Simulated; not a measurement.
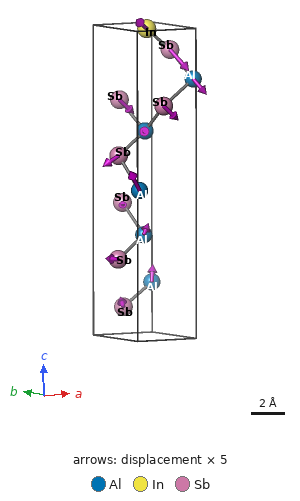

A relaxation of crystalline Al5InSb6 (a generated structure, set up in P1) (coarse preliminary run). The starting structure is drawn; purple arrows show the displacements (the part carried along by the change of the cell is left out), 5 times their true length.

Style: ball-and-stick. Shown: the cell of the calculation, from a free direction.

The calculation used DFT PBE, scalar-relativistic, plane waves, PAW.

The input:
```yaml
crystal:
  lattice:
    - [4.4978756078, -0.0395836638, -0.0032894097]
    - [-0.0395836638, 4.5099541534, 0.0728874946]
    - [-0.0139385315, 0.3088531742, 19.2152993668]
  atoms:
    - { symbol: Al, position: [-0.0204526763, 0.0364740415, 0.8366157602] }
    - { symbol: Al, position: [0.4762334439, 0.4619527226, 0.6648856568] }
    - { symbol: Al, position: [1.0504370977, 0.0222427551, 0.4858591891] }
    - { symbol: Al, position: [0.479471915, 0.4945361893, 0.3291994036] }
    - { symbol: Al, position: [-0.0117945906, -0.0113939263, 0.1619048704] }
    - { symbol: In, position: [0.5543614804, 0.5221646655, 0.9928383958] }
    - { symbol: Sb, position: [0.4517628273, 0.0047981783, 0.7547007189] }
    - { symbol: Sb, position: [1.0500555017, 0.4927580178, 0.5885395698] }
    - { symbol: Sb, position: [0.4855698422, -0.015769412, 0.422932678] }
    - { symbol: Sb, position: [0.0119968463, 0.4561272908, 0.255427979] }
    - { symbol: Sb, position: [0.4896946754, -0.0294477444, 0.0868898222] }
    - { symbol: Sb, position: [-0.017336363, 0.5655572219, 0.9202059563] }
basis:
  ecutwfc: 420
kpoints:
  mp_grid: { grid: [4, 4, 1] }
hamiltonian:
  xc: pbe
scf:
  occupations: { method: gaussian, width: 0.1 }
  lower_state_search: "off"
output:
  forces: true
  stress: true
  eigenvalues: true
relax:
  adjacent_minimum: "off"
  f_tol: 0.025
  max_steps: 60
  cell: { stress_tol: 0.25 }
```

Run as
```bash
dft run input.yaml --threads 1 --pin off --max-ram 2560MiB --backend cpu --events-out ev --progress --plain --runs-dir out
```

**What happened in the run?**

After 4 accepted moves (5 points after the start) the energy has fallen by 274 meV per atom. The largest force component goes from 4.4 to 0.0026 eV/Å. Pressure: 1.03 GPa at the start and 0.00 GPa at the end. At 1 point the geometry stayed and the basis and grid were re-selected for the new cell (energy shift of 0.2 meV per atom at most each time). Sb12 moves most relative to the cell: 0.39 Å roughly along [1 −3 −1]. By element the largest moves are Sb 0.39 Å, Al 0.36 Å, In 0.29 Å. The drawn cell changes as follows: a 4.498 → 4.474 Å (−0.5 %), b 4.511 → 4.473 Å (−0.8 %), c 19.218 → 18.669 Å (−2.9 %), α 88.2° → 90.0°, γ 91.0° → 90.0°; the volume changes by −4.1 %. Among the contacts that change: In6–Sb12 2.382 → 2.832 Å, Al3–Sb9 2.314 → 2.706 Å, Al3–Sb8 3.049 → 2.706 Å, Al2–Sb7 3.045 → 2.706 Å. Bond angles that change, for instance: Sb8–Al3–Sb8 97.6° → 111.5°, Al3–Sb8–Al3 97.6° → 111.5°, Sb11–In6–Sb12 99.6° → 112.0°. The space group (tolerance 0.01 Å) goes from P1 (No. 1) to P-4m2 (No. 115). Cost: 2.3 min on 1 thread of Intel(R) Xeon(R) Platinum 8259CL CPU @ 2.50GHz (Skylake/Cascade Lake), with other jobs on the host, peak memory 0.7 GiB.
